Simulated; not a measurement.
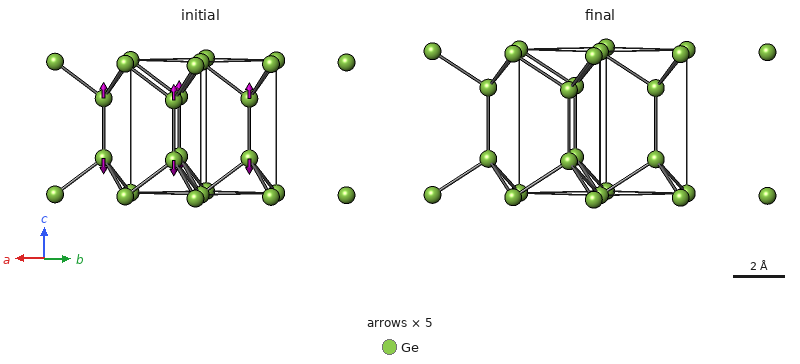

The structure of a crystal of Ge (a generated structure, set up in P-6m2) (coarse preliminary run) before (left) and after (right) a relaxation, at one scale. The purple arrows give the displacements (the part carried along by the change of the cell is left out), magnified 5 times.

A ball-and-stick model of the cell of the calculation, repeated 2 × 2 × 1 with one cell outlined, seen from a free direction.

Level of theory: DFT PBE, scalar-relativistic, plane waves, PAW. Set-up: plane-wave cutoff 420 eV; k-point mesh 6 × 6 × 4; occupations gaussian; smearing width 0.1 eV; no spin polarisation; cell and atoms relaxed; force threshold 0.04 eV/Å; at most 70 steps.

### Describe what moved and what it gained.

The largest moves relative to the cell, 0.13 Å, are those of Ge atoms. The volume changes by +42.9 %, with a = b 3.332 → 3.830 Å (+14.9 %), c 5.253 → 5.683 Å (+8.2 %). Some distances before and after: Ge–Ge 2.364 → 2.820 Å, Ge–Ge 2.406 → 2.634 Å, Ge–Ge 2.890 → 2.862 Å. Bond angles that change, for instance: Ge–Ge–Ge 73.8° → 65.8°, Ge–Ge–Ge 87.7° → 93.3°, Ge–Ge–Ge 126.9° → 122.9°. The space group stays P-6m2 (No. 187). After 9 accepted moves (11 points after the start) the energy has fallen by 1.421 eV per cell of the calculation. The largest force component goes from 0.99 to 0.038 eV/Å. Pressure: 30.74 GPa at the start and 0.30 GPa at the end. At 2 points the geometry stayed and the basis and grid were re-selected for the new cell (energy shift of 57.3 meV per cell of the calculation at most each time). The run took 39 s on 1 thread of Arm Neoverse V1, with other jobs on the host, peak memory 0.31 GiB.
